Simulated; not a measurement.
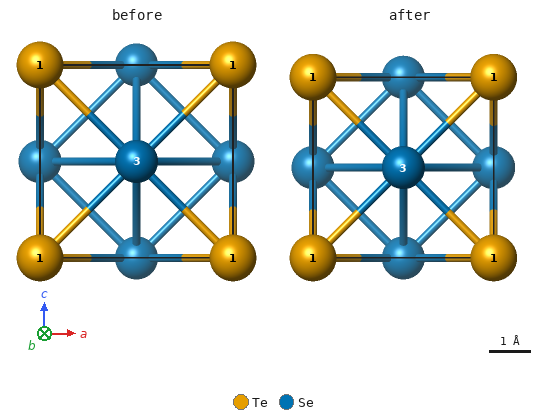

The structure of a crystal of TeSe$_{3}$ (built on the Cu3Au (L1_2)_221 type) (coarse preliminary run) before (left) and after (right) a relaxation, at one scale.

A ball-and-stick model of the cell of the calculation, seen along the b axis.

Case: Cu3Au (L1_2) type (Pm-3m, No. 221).

All numbers below come from DFT PBE, scalar-relativistic, plane waves, PAW. Set-up: plane-wave cutoff 420 eV; k-point mesh 4 × 4 × 4; occupations gaussian; smearing width 0.1 eV; no spin polarisation; cell and atoms relaxed; force threshold 0.04 eV/Å; at most 70 steps.

> Summarise the run.

No atom moves by more than 0.005 Å relative to the cell. The volume changes by −17.9 %, with a = b = c 4.773 → 4.469 Å (−6.4 %). Among the contacts that change: Se–Te 3.375 → 3.160 Å, Se–Se 3.375 → 3.160 Å. The space group stays Pm-3m (No. 221). Over 3 accepted moves (4 points after the start) the energy falls by 0.585 eV per cell of the calculation. All forces vanish by symmetry, so only the cell relaxes. The pressure goes from −7.98 to −0.06 GPa. The SCF was repeated once at an unchanged geometry on a basis and grid sized afresh for the cell, which shifted the energy by 1.9 meV per cell of the calculation at most.

The PBE cell relaxation behind this (4 atoms in its input) took 18 s of wall time on one thread of Intel Xeon Platinum 8259CL (Skylake/Cascade Lake), with a peak memory of 0.44 GiB. Launch command: `dft run input.yaml --threads 1 --pin off --max-ram 2560MiB --backend cpu --events-out ev --progress --plain --runs-dir out`. The host was shared, so the time is rough. The program was a development build.
